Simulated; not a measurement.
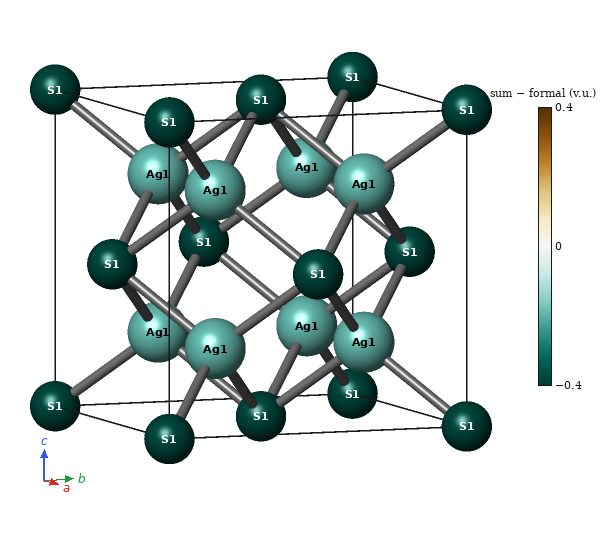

Atoms of Ag2S in space group Fm-3m coloured by their computed bond-valence sum less the size of their formal valence (view slightly off an axis).

Bond valence s = exp((R0 − d)/b), R0 fitted to published crystal structures with b = 0.37 Å; R0 in Å: Ag+–S 2.110.

The cell is taken from the geometry relaxed with DFT, PBE, PAW with the program's default frozen-core files, scalar-relativistic; the starting structure was generated, so it need not be a known form of this composition.

```yaml
crystal:
  lattice:
    - [6.23541, 0.00000, 0.00000]
    - [0.00000, 6.23541, 0.00000]
    - [0.00000, 0.00000, 6.23541]
  atoms:
    - { symbol: S, position: [0.00000, 0.00000, 0.00000] }
    - { symbol: Ag, position: [0.25000, 0.75000, 0.75000] }
    - { symbol: Ag, position: [0.25000, 0.25000, 0.75000] }
    - { symbol: S, position: [0.00000, 0.50000, 0.50000] }
    - { symbol: Ag, position: [0.25000, 0.25000, 0.25000] }
    - { symbol: Ag, position: [0.25000, 0.75000, 0.25000] }
    - { symbol: S, position: [0.50000, 0.00000, 0.50000] }
    - { symbol: Ag, position: [0.75000, 0.75000, 0.25000] }
    - { symbol: Ag, position: [0.75000, 0.25000, 0.25000] }
    - { symbol: S, position: [0.50000, 0.50000, 0.00000] }
    - { symbol: Ag, position: [0.75000, 0.25000, 0.75000] }
    - { symbol: Ag, position: [0.75000, 0.75000, 0.75000] }
```

Site labels: S1 at 0.000, 0.000, 0.000; Ag1 at 0.250, 0.750, 0.750.

Which site departs most from its formal valence?

Answer. S1, whose sum is 1.62 against 2: it is underbonded, its bonds being long for the ion.

Give the sums of all sites.

Answer.
```json
{"site": "S1", "x, y, z": "0.000, 0.000, 0.000", "formal valence": "−2", "bond-valence sum": "1.62", "difference": "-0.38"}
{"site": "Ag1", "x, y, z": "0.250, 0.750, 0.750", "formal valence": "+1", "bond-valence sum": "0.81", "difference": "-0.19"}
```

Is the structure strained by this measure?

Answer. The global instability index (root mean square of the differences over all atoms) is 0.27 v.u.: above 0.2, which by the usual rule of thumb marks a strained structure. Cells relaxed with PBE tend to have slightly long bonds, which lowers the sums.

Timing: the run behind this (3 atoms in its input) took 31 s on one thread (processor not recorded). The program was a development build.
